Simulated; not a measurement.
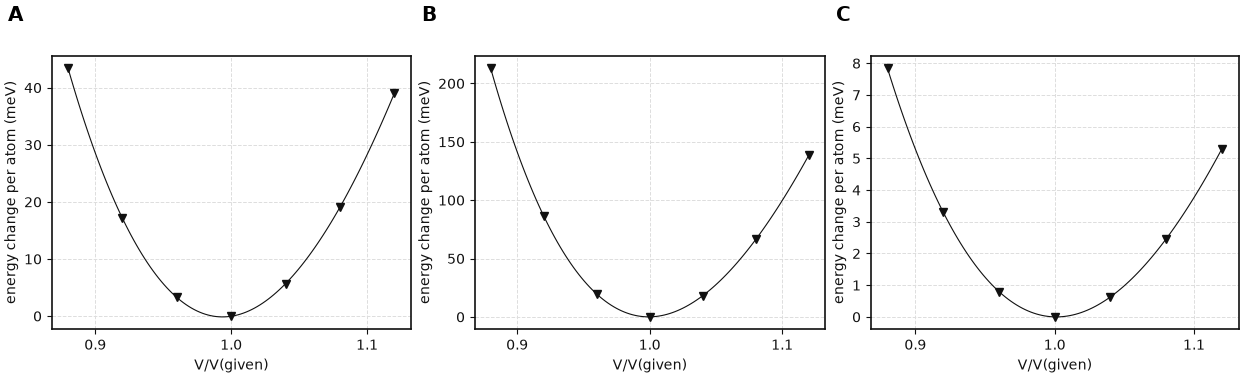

Each panel shows the energy change per atom against V/V(given) for one of these solids: Rb, Fd-3m (No. 227), 130.6 Å³/atom; Ru, Pm-3m (No. 221), 15.3 Å³/atom; Sc, Pm-3m (No. 221), 24.9 Å³/atom.

Method: plane-wave DFT, scalar-relativistic PAW made under PBE with cores redone for the functional, no dispersion; the given relaxed cell is scaled uniformly, energy at zero smearing counts from the unscaled cell, pressure at the given Fermi-Dirac smearing is positive in compression. Level: PBEsol, no spin polarisation.

Q: Match the panels to the solids.

A: A is Sc (energy change per atom from 0.00 meV to 43.39 meV, V0 24.69 Å³/atom, B0 36.9 GPa); B is Ru (energy change per atom from 0 meV to 213 meV, V0 15.26 Å³/atom, B0 247 GPa); C is Rb (energy change per atom from 0.00 meV to 7.84 meV, V0 130.8 Å³/atom, B0 1.09 GPa).

Timing: 21 timed runs behind this (PBEsol equation of state) took 0.55 to 1.9 s of wall time each (median 0.99 s), on 2 threads of various Arm Neoverse and Intel Xeon processors. The hosts were shared, so the times are rough. The program was a development build.
